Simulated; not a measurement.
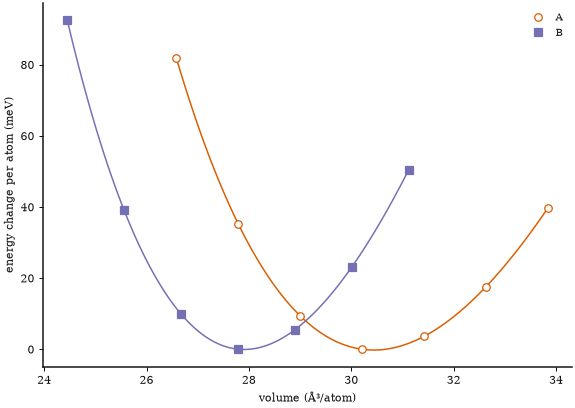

The figure compares two calculations of the energy against volume, each curve from its own zero. The first is for Sn, space group Pm-3m (No. 221).

The cell holds 1 atom.

Computed with an electronic-structure code: plane-wave DFT, scalar-relativistic PAW made under PBE with cores redone for the functional, no dispersion; the given relaxed cell is scaled uniformly, energy at zero smearing counts from the unscaled cell, pressure at the given Fermi-Dirac smearing is positive in compression. Level: PBEsol, no spin polarisation.

```json
{"setting": "wave cutoff", "value": "420 eV"}
{"setting": "smearing width", "value": "0.1 eV"}
{"setting": "k mesh", "value": "12×12×12"}
```

In the second, the level changes from PBEsol to RPBE, each curve being scaled from that level's own relaxed cell. The second calculation uses k mesh 11×11×11.

> Which of A and B is the second calculation, and what did the change do?

A. The equilibrium volume rises from 27.91 to 30.44 Å³/atom (+9.1 %) and the bulk modulus falls from 53.8 to 41.4 GPa (−23 %).

V0 and the bulk modulus come from third-order Birch–Murnaghan fits.

Wall time of the runs: RPBE equation of state (7 runs), 0.6 to 0.77 s each on 2 threads of Arm Neoverse V2; PBEsol equation of state (7 runs), 0.85 to 1 s each on 2 threads (processor not recorded). The times give a sense of scale, and aren't a controlled comparison. Some hosts were shared with other jobs. The program was a development build.
